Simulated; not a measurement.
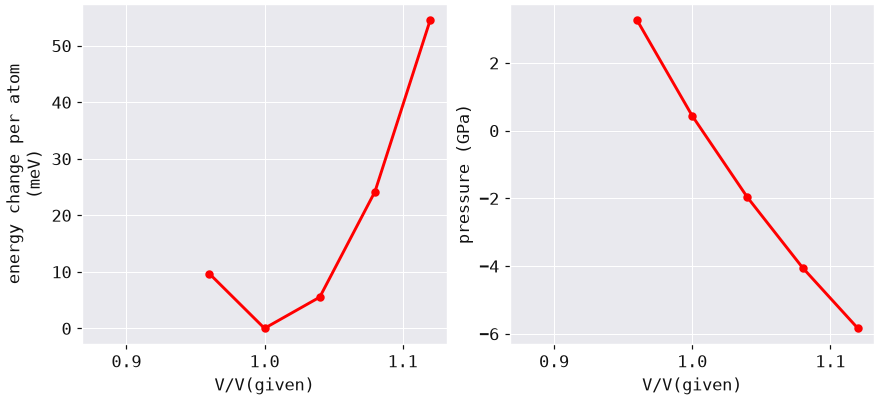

The picture above shows the energy change per atom and pressure against V/V(given) for Zr, space group Pm-3m (No. 221).

Structure:
```
Zr
1.0
     2.90489    0.00000    0.00000
     0.00000    2.90489    0.00000
     0.00000    0.00000    2.90489
Zr
1
Direct
  0.00000 0.00000 0.00000
```

Method: plane-wave DFT, scalar-relativistic PAW made under PBE with cores redone for the functional, no dispersion; the given relaxed cell is scaled uniformly, energy at zero smearing counts from the unscaled cell, pressure at the given Fermi-Dirac smearing is positive in compression. Level: r2SCAN, no spin polarisation.

- wave cutoff: 500 eV
- smearing width: 0.1 eV
- k mesh: 12×12×12

V(given) is 24.51 Å³/atom.

The points at V/V(given) 0.88 and 0.92 are left out of the plot. What values does the calculation give there?

| V/V(given) | energy change per atom (meV) | pressure (GPa) |
| --- | --- | --- |
| 0.88 | 87.91 | 10.75 |
| 0.92 | 37.64 | 6.65 |

Timing: 7 timed runs behind this (r2SCAN equation of state) took 3.6 to 6.5 s of wall time each (median 5.5 s), on one thread of Intel Xeon Platinum 8259CL (Skylake/Cascade Lake). The hosts were shared, so the times are rough. The program was a development build.
